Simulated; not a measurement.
**Ga$_{2}$O$_{3}$: single-point calculation**

- system: Ga$_{2}$O$_{3}$ (R-3c, 10 atoms in the cell)
- method: DFT r2SCAN, scalar-relativistic, plane waves, PAW, no spin polarisation

The structure was built on a prototype by a generator; it need not be a known phase.

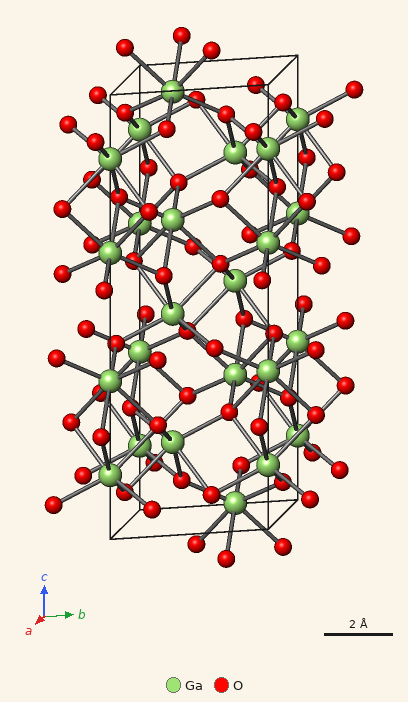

The structure as given in the input (ball-and-stick view of the cell 3 times as large as that of the calculation, set on its symmetry axes, seen slightly off an axis; bonded neighbours outside the cell are drawn too). Near neighbours in the crystal (not all of them lie inside the picture): Ga has 6 O at 1.93 to 2.08 Å; O has 4 Ga at 1.93 to 2.08 Å.

Summary

| quantity | value |
| --- | --- |
| outcome | converged |
| space group (tolerance 0.01 Å) | R-3c (167) |
| electrons treated | 88 |
| free energy | −18577.6596 eV |
| Fermi energy | 10.434 eV |
| gap on the k-point mesh | 3.47 eV |
| gap on the band path | 3.47 eV |
| pressure | −1.66 GPa |
| largest force (length of the vector) | 0.064 eV/Å |
| hardware | 2 threads of Intel Xeon @ 2.10GHz (Emerald Rapids), 189 GiB of memory available, shared host |
| wall time | 25 s (CPU time 40 s) |
| peak memory | 0.75 GiB |

The input
```yaml
crystal:
  lattice:
    - [2.5003396034, 1.4435717431, 4.4826774567]
    - [-2.5003396034, 1.4435717431, 4.4826774567]
    - [0.0, -2.8871434861, 4.4826774567]
  atoms:
    - { symbol: Ga, position: [0.3556974149, 0.3556974149, 0.3556974149] }
    - { symbol: Ga, position: [0.1443025851, 0.1443025851, 0.1443025851] }
    - { symbol: Ga, position: [0.6443025851, 0.6443025851, 0.6443025851] }
    - { symbol: Ga, position: [0.8556974149, 0.8556974149, 0.8556974149] }
    - { symbol: O, position: [0.5528008085, 0.9471991915, 0.25] }
    - { symbol: O, position: [0.25, 0.5528008085, 0.9471991915] }
    - { symbol: O, position: [0.9471991915, 0.25, 0.5528008085] }
    - { symbol: O, position: [0.4471991915, 0.0528008085, 0.75] }
    - { symbol: O, position: [0.75, 0.4471991915, 0.0528008085] }
    - { symbol: O, position: [0.0528008085, 0.75, 0.4471991915] }
basis:
  ecutwfc: 500
kpoints:
  mp_grid: { grid: [6, 6, 6] }
  band_path:
    path:
      - [0.0, 0.0, 0.0]
      - [0.5, 0.5, 0.5]
      - [0.7641963376, 0.2358036624, 0.5]
      - [0.5, -0.2358036624, 0.2358036624]
      - [0.5, 0.0, 0.0]
      - [0.3679018312, -0.3679018312, 0.0]
      - [0.6320981688, 0.0, 0.3679018312]
      - [0.5, 0.0, 0.5]
      - [0.0, 0.166667, -0.166667]
    npoints: 1
hamiltonian:
  xc: r2scan
scf:
  occupations: { method: gaussian, width: 0.02 }
  n_extra_bands: 8
output:
  forces: true
  stress: true
  eigenvalues: true
  write_density: true
  write_potential: true
  elf: true
  volumetric_format: npy
```

Launched with:
```bash
dft run input.yaml --threads 2 --pin off --max-ram 5120MiB --backend cpu --events-out ev --progress --plain --runs-dir out
```

Output
```
scf.n_extra_bands = 8 over 44 filled bands (N_el = 88.0): the run solves 52 bands
Engine: dft, x86_64-unknown-linux-gnu
Pseudopotentials: kind: paw
Pseudopotential: Ga, paw, valence charge 13, recommended cutoff 500 eV (meta_gga), Ga.paw
Pseudopotential: O, paw, valence charge 6, recommended cutoff 500 eV (meta_gga), O.paw
Functional definition: r2SCAN
  parameter k0 = 0.174
  parameter k1 = 0.065
  parameter a1 = 4.9479
  exchange = r2scan_x(k0 = k0, k1 = k1, a1 = a1)
  correlation = r2scan_c
Crystal: 10 atoms, lattice volume = 97.079 Å³
Basis set: ecut = 500 eV, 2453 PW (Γ), exchange–correlation on 160×160×160 points (64 copies of the dense FFT grid, shifted against one another)
Bands: 52, of which v1, the nominal top of the filled ones, is band 44 counted from 1 (43 counted from 0)
Symmetry: 12 space group operations
Space group: R-3c (ITA 167), of the structure as read, at distance tolerance 4.6e-5 Å
k-points: 32 of 216
Non-local potential: Ga, projectors of the file, l = 0: 2, l = 1: 2, l = 2: 3, l = 3: 1
Non-local potential: O, projectors of the file, l = 0: 2, l = 1: 2, l = 2: 1
PAW form: soft (Blöchl's): semilocal exchange-correlation on the pseudo side does not see the compensation charge
PAW frozen core: Ga, regenerated for the run's functional (the file was generated under x = pbe(κ = 0.804, μ = 0.2195149727645171), c = pbe(β = 0.06672455060314922))
PAW frozen core: O, regenerated for the run's functional (the file was generated under x = pbe(κ = 0.804, μ = 0.2195149727645171), c = pbe(β = 0.06672455060314922))
PAW one-centre angular grid: Ga, 590 points (default); XC on 160 Gauss nodes
PAW one-centre angular grid: O, 302 points (default); XC on 160 Gauss nodes
Initial density: superposition of atomic densities (neutral atoms: chi_scale 0, normalization atom), corrected by the library's trained network
Initial wavefunctions: pseudopotential atomic-orbital guess
Functional: x = r2scan, c = r2scan; τ floored in thin density (d = 2e-4 eV/Å³)
SCF iter   1: F=—  HF=-18577.462326 eV  |F-HF|=—  |Δ(HF+E_count)|=         —  Δρ=1.46e-2  dr2=9.23e-2  dr2_τ=3.83e-1  ethr=1.77e-3  ⟨swp⟩=6.6  Hψ=6201  notcnv=0
preconditioner: auto → Resta (q_TF=auto, 2.684 Å⁻¹)  ε∞=4.6  [insulator: Δε(μ)=3.452 eV  Ē_g=18.624 eV  σ=0.020 eV  W_gap=1.00  n_scr=26 (ndim 8)  ℏωp=35.4 eV  f_vac=0.016  D(μ)=0.00/eV (n_scr^D=0)  ε∞_Penn≈4.6]
SCF iter   2: F=—  HF=-18577.660534 eV  |F-HF|=—  |Δ(HF+E_count)|=   1.98e-1  Δρ=7.47e-3  dr2=3.05e-2  dr2_τ=1.04e-3  ethr=1.05e-4  ⟨swp⟩=2.7  Hψ=3561  notcnv=0  defer=86
SCF iter   3: F=—  HF=-18577.660147 eV  |F-HF|=—  |Δ(HF+E_count)|=   3.87e-4  Δρ=3.77e-3  dr2=4.49e-3  dr2_τ=6.48e-4  ethr=3.46e-5  ⟨swp⟩=3.0  Hψ=3121  notcnv=0  defer=86
SCF iter   4: F=—  HF=-18577.659533 eV  |F-HF|=—  |Δ(HF+E_count)|=   6.14e-4  Δρ=6.03e-4  dr2=1.85e-4  dr2_τ=5.85e-5  ethr=5.10e-6  ⟨swp⟩=2.0  Hψ=2964  notcnv=0  defer=86
SCF iter   5: F=—  HF=-18577.659602 eV  |F-HF|=—  |Δ(HF+E_count)|=   6.95e-5  Δρ=1.46e-4  dr2=1.05e-5  dr2_τ=1.50e-6  ethr=2.10e-7  ⟨swp⟩=2.0  Hψ=2986  notcnv=0  defer=86
SCF iter   6: F=—  HF=-18577.659614 eV  |F-HF|=—  |Δ(HF+E_count)|=   1.17e-5  Δρ=1.66e-5  dr2=2.49e-7  dr2_τ=1.50e-8  ethr=1.19e-8  ⟨swp⟩=2.0  Hψ=2986  notcnv=0  defer=86
SCF iter   7: F=-18577.659614 eV  HF=-18577.659614 eV  |F-HF|=1.82e-11  |Δ(HF+E_count)|=   1.28e-7  Δρ=5.66e-6  dr2=3.02e-8  dr2_τ=9.73e-10  ethr=1.14e-10  ⟨swp⟩=13.2  Hψ=11203  notcnv=0
SCF 1 converged in 7 iterations: F = -18577.659614 eV  dr2 = 3.02e-8
  greatest PAW one-centre occupation: 0.997 electrons in one spin orbital (limit 2), on the Ga atom at site 3 (counted from 0), in its partial waves of l = 2
```

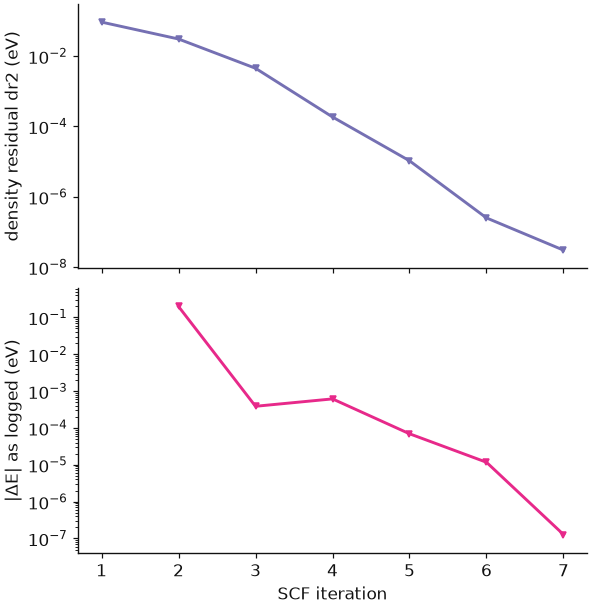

Convergence of the self-consistent field: density residual dr2 and size of the energy change against the SCF iteration. The residual falls at every step.

```
NSCF: frozen V_eff on 9 k-points
SCF converged after 7 iterations
Free energy (F): -18577.659614 eV
Harris-Foulkes:  -18577.659614 eV  (|F-HF|=1.82e-11)
Internal energy: -18577.659614 eV  (E = F + TS)
E sigma→0 (E₀):  -18577.659614 eV
Fermi energy:    10.434254 eV
--- Per-component energies (eV) ---
  E_band       = -56.345034
  E_kinetic    = 1526.942881
  E_local      = -8551.301357  (includes V_loc(G=0)·N_el)
  E_nonlocal   = 2032.606746
  E_hartree    = 3874.354524
  E_xc         = -684.251146
  E_vxc        = -863.044710  (∫ρ·V_xc dr)
  E_paw        = -9022.076638  (= ΣΔE_a)
  E_vpaw       = -2001.401307  (= ΣTr[D̂ρ^β])
  E_aug_tail   = 0.005896  (compensation charges beyond the density's cutoff)
  E_vtau       = 51.134792  (kinetic-family band-sum trace: ∫τ·v_τ [+ j·A + Jᵃ·Aᵃ] dr)
  E_ewald      = -7751.136597
  E_core_change = -2.803925  (= ΣΔE_core)
  E_smearing   = -0.000000  (= −TS)
  E_closure    = 0.000000  (closes the sum)
  Σ components = -18577.659614   (vs F -18577.659614, Δ=0.00e0)
--- Forces (eV/Å), atoms counted from 1 ---
  atom   1  Ga     0.00000000    -0.00000000    -0.01662119
  atom   2  Ga     0.00000000     0.00000000     0.01662119
  atom   3  Ga    -0.00000000     0.00000000     0.01662119
  atom   4  Ga    -0.00000000    -0.00000000    -0.01662119
  atom   5  O      0.06442719     0.00000000     0.00000000
  atom   6  O     -0.03221359     0.05579558    -0.00000000
  atom   7  O     -0.03221359    -0.05579558     0.00000000
  atom   8  O     -0.06442719    -0.00000000     0.00000000
  atom   9  O      0.03221359    -0.05579558     0.00000000
  atom  10  O      0.03221359     0.05579558    -0.00000000
  max |Σ_I F_I| component: 1.39e-17 eV/Å
--- Stress (GPa, compression-positive) ---
       -1.911969       0.000000       0.000000
       -0.000000      -1.911969       0.000000
        0.000000       0.000000      -1.142665
  P = ⅓ Tr σ = -1.6555 GPa (-16.555 kbar)
--- Band table (eV; the first three rows and the last of 32) ---
  k-point 0: bands = ["-11.1647", "-9.2168", "-9.2168", "-9.2112", "-9.1871", "-9.1871", "-4.3324", "-4.3324", "-4.2473", "-4.2473", "-4.1503", "-4.1204", "-4.0733", "-4.0733", "-4.0437", "-4.0437", "-3.9908", "-3.9908", "-3.9296", "-3.9181", "-3.9125", "-3.9125", "-3.7100", "-3.7100", "-3.1442", "-3.1442", "1.5483", "2.2267", "3.4316", "3.4316", "4.4453", "4.8439", "5.0729", "5.0729", "5.3878", "7.7123", "7.7123", "8.1511", "8.1511", "8.3801", "8.3801", "8.3898", "8.4461", "8.4461", "12.1674", "16.1649", "16.2807", "18.3713", "19.8065", "19.8065", "19.9710", "20.4565"]
  k-point 1: bands = ["-11.0427", "-9.3644", "-9.2317", "-9.2315", "-9.1890", "-9.1724", "-4.3159", "-4.3140", "-4.2387", "-4.2335", "-4.1525", "-4.1246", "-4.0685", "-4.0679", "-4.0541", "-4.0517", "-4.0017", "-3.9961", "-3.9318", "-3.9196", "-3.9110", "-3.8770", "-3.7373", "-3.7060", "-3.2515", "-3.1794", "1.7078", "2.1769", "3.0693", "3.9396", "4.1071", "4.8919", "5.4130", "5.7123", "5.9906", "6.9797", "7.5876", "7.6824", "7.9381", "8.1317", "8.1757", "8.2733", "8.5140", "8.6235", "12.9871", "16.0646", "16.6359", "18.0021", "18.8873", "19.4574", "20.5147", "20.5546"]
  k-point 2: bands = ["-10.7022", "-9.7278", "-9.2663", "-9.2638", "-9.1902", "-9.1806", "-4.2807", "-4.2655", "-4.2163", "-4.2078", "-4.1580", "-4.1334", "-4.0929", "-4.0882", "-4.0520", "-4.0490", "-4.0147", "-4.0004", "-3.9546", "-3.9223", "-3.9089", "-3.8220", "-3.7318", "-3.6832", "-3.4492", "-3.3024", "2.0027", "2.4989", "2.5582", "4.0061", "4.6793", "5.3829", "5.5152", "6.1771", "6.5503", "6.6832", "7.0351", "7.0545", "7.7138", "7.7610", "7.9655", "8.0616", "8.5029", "8.6406", "14.5002", "15.9407", "16.6094", "17.2047", "18.7720", "19.0478", "20.3856", "20.9541"]
  k-point 31: bands = ["-10.3016", "-10.3016", "-9.2044", "-9.2044", "-9.2044", "-9.2044", "-4.2485", "-4.2485", "-4.2485", "-4.2485", "-4.2095", "-4.2095", "-4.0875", "-4.0875", "-4.0875", "-4.0875", "-3.9295", "-3.9295", "-3.9295", "-3.9295", "-3.8608", "-3.8608", "-3.5172", "-3.5172", "-3.5172", "-3.5172", "2.5438", "2.5438", "4.3358", "4.3358", "4.7808", "4.7808", "4.7808", "4.7808", "6.2152", "6.2152", "7.2145", "7.2145", "7.2145", "7.2145", "8.3970", "8.3970", "8.3970", "8.3970", "15.2632", "15.2632", "17.3980", "17.3980", "18.9327", "18.9327", "21.2077", "21.2077"]
```

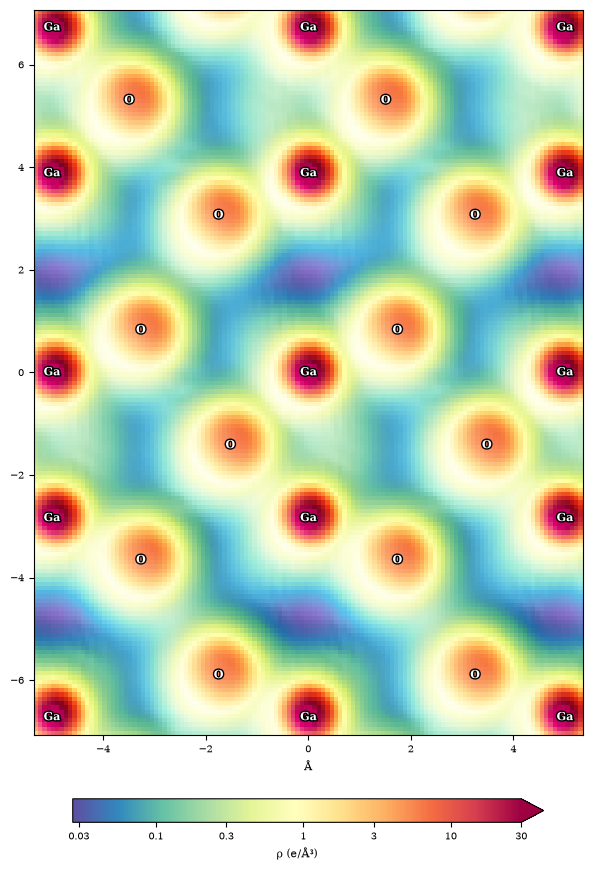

Valence charge density (pseudo) on the (100) plane of the conventional cell. The plane passes through Ga and O nuclei. Ga–O (1.93 Å): ρ at the midpoint is about 0.68 e/Å³. Ga–O (2.08 Å): ρ is about 0.49 e/Å³ halfway. Away from the nuclei the density in this plane falls to 0.03 e/Å³ at its lowest. The plotted fields are those of the smooth pseudo-waves, so they aren't physical inside the PAW spheres.

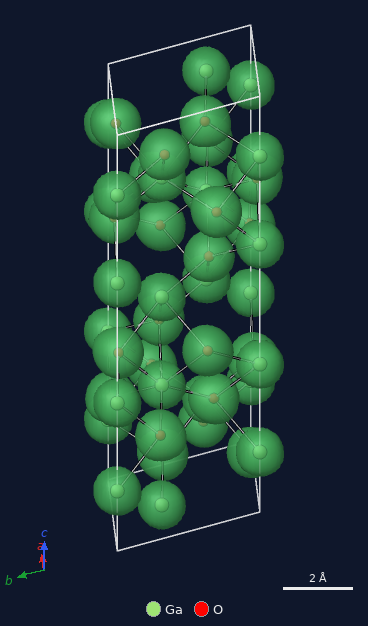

Isosurface of the valence electron density at 1 e/Å³ (green), seen at an oblique angle. Sticks mark near contacts. The outline is the cell set on symmetry axes. At this value the density breaks into separate islands; it holds about 75 % of the electrons treated as valence (semicore included). It is pinched off along the Ga–O (1.93 Å) and Ga–O (2.08 Å) contacts. On the grid the lowest density along these lines, outside the cores, is 0.66 e/Å³ (Ga–O, 1.93 Å) and 0.48 e/Å³ (Ga–O, 2.08 Å).
